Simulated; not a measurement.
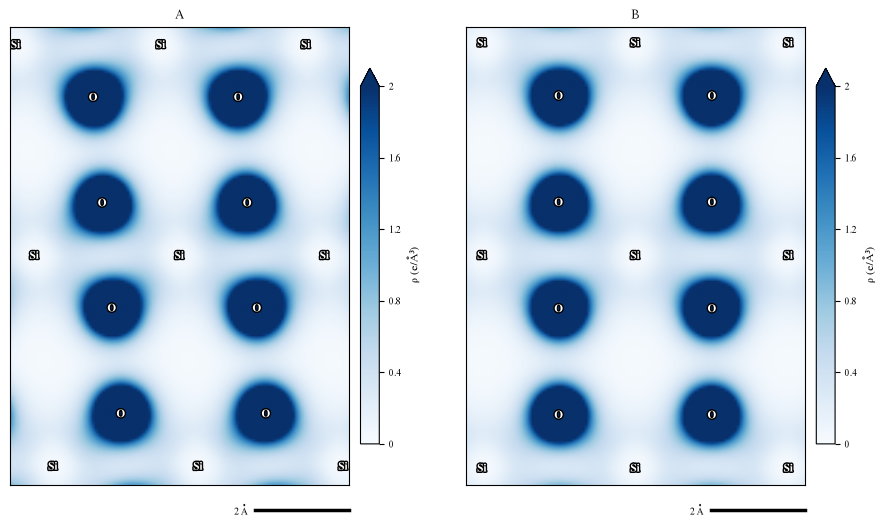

SiO₂. The valence charge density (pseudo) of two cells that differ in size and shape, on the (101̄) plane of each (indices in the axes of the calculation cell), at one length scale and on one colour scale: B has 8.0 Å³ an atom and A 7.6.

The calculation used an electronic-structure code, DFT, r2SCAN, plane waves, PAW.

Core electrons are frozen (PAW), and the valence fields are smoothed inside the atomic spheres.

The larger cell:

```
CELL_PARAMETERS angstrom
0.00000 2.26417 2.26417
2.34840 0.00000 2.26417
2.34840 2.26417 0.00000
ATOMIC_POSITIONS crystal
Si 0.00000 0.00000 0.00000
O 0.25000 0.25000 0.25000
O 0.75000 0.75000 0.75000
```

The smaller cell: a = 3.089 Å, b = 3.089 Å, c = 3.089 Å, α = 64.17°, β = 64.17°, γ = 64.17°.

What changes from the larger cell to the smaller?

Answer. From the larger cell to the smaller, the shortest Si–O contact goes from 1.99 to 1.83 Å, and the density at its midpoint from 0.62 to 0.88 e/Å³, the ELF there from 0.80 to 0.85; the pressure goes from −10 to 8 GPa; the Kohn–Sham gap goes from 2.2 eV to 3.0 eV.

Of two timed runs behind this (r2SCAN single point; inputs of 3 atoms), the shorter needed 2.7 s of wall time and the longer 3 s, on 4 threads (processor not recorded). Launch command: `dft run input.yaml --threads 4 --pin off --max-ram 3686MiB --backend cpu --events-out ev --progress --plain --runs-dir out`. The program was a development build.
